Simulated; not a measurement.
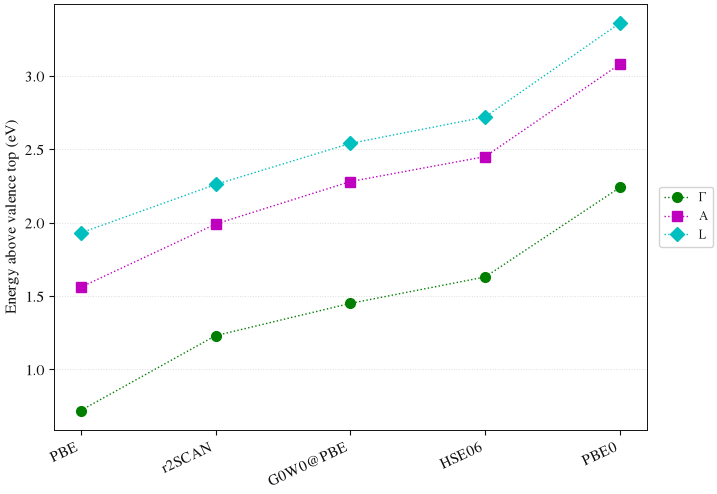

Lowest conduction level at each named k point, counted from the valence-band top at Γ, by several methods on one cell of ZnCdTe2 (ordered alloy on wurtzite lattice), space group P3m1 (No. 156), 4 atoms in the cell, relaxed with r2SCAN; a = 4.461 Å, c = 7.392 Å (hexagonal axes). All runs are without spin-orbit coupling and carry no moments.

Q: Does G0W0@PBE shift these levels rigidly from PBE?

A: The shifts are +0.73 eV at Γ, +0.72 eV at A and +0.61 eV at L, and at points that aren't plotted +0.59 eV (M), +0.42 eV (K) and +0.69 eV (H): over the named points that both runs hold, a spread of 0.31 eV on a mean of 0.63 eV, so one shift doesn't describe them.

Q: How do the methods rank at Γ?

A: From low to high: PBE 0.72, r2SCAN 1.23, G0W0@PBE 1.45, HSE06 1.63, PBE0 2.24 eV.

Q: Do the methods agree on which of these conduction levels is lowest?

A: Yes: all put it at Γ.

| method | program | Γ (eV) | A (eV) | L (eV) |
| --- | --- | --- | --- | --- |
| PBE | unnamed code | 0.72 | 1.56 | 1.93 |
| r2SCAN | unnamed code | 1.23 | 1.99 | 2.26 |
| G0W0@PBE | unnamed code | 1.45 | 2.28 | 2.54 |
| HSE06 | unnamed code | 1.63 | 2.45 | 2.72 |
| PBE0 | unnamed code | 2.24 | 3.08 | 3.36 |

Settings. PBE: built-in PAW set, 6×6×4 k mesh, 420 eV cutoff, Fermi-Dirac smearing of 0.02 eV. r2SCAN: built-in PAW set, 6×6×4 k mesh, 500 eV cutoff, fixed occupations. G0W0@PBE: PBE, built-in PAW set, 6×6×2 k mesh, 420 eV cutoff, fixed occupations, G0W0 with empty bands 380, screening cutoff 120 eV and frequency treatment contour deformation. HSE06: built-in PAW set, 6×6×2 k mesh, 420 eV cutoff, fixed occupations. PBE0: built-in PAW set, 6×6×2 k mesh, 420 eV cutoff, fixed occupations.

Spin-orbit coupling is left out, which matters for Te. The cell was built by a generator and needn't be a form met in nature. r2SCAN, HSE06 and PBE0: the PAW data sets were made with another functional. LDA, GGA and most meta-GGA functionals understate gaps. HSE06 and PBE0: the k mesh is coarse, so the values aren't converged, least of all with exact exchange. G0W0@PBE: the k mesh is coarse, so the values aren't converged. G0W0@PBE: the filled d shell of Cd and Zn makes such GW gaps lie low. G0W0@PBE: the GW screening of so narrow a gap isn't settled on this k mesh. The GW values are at finite bands, cutoffs and mesh, short of the basis limit.

Time and hardware: 5 timed runs behind this (inputs of 4 atoms) took 16 s to 20 min of wall time each (median 3 min), on 2 threads of Arm Neoverse V1. Of these: r2SCAN single point, 16 s; PBE band structure, 17 s; HSE06 single point, 3 min; PBE0 single point, 3.2 min. Launch command: `dft run input.yaml --threads 2 --pin off --max-ram 2211MiB --backend cpu --events-out ev --progress --plain --runs-dir out`. Each time covers all that its run computed. The hosts were shared, so the times are rough. The program was a development build.
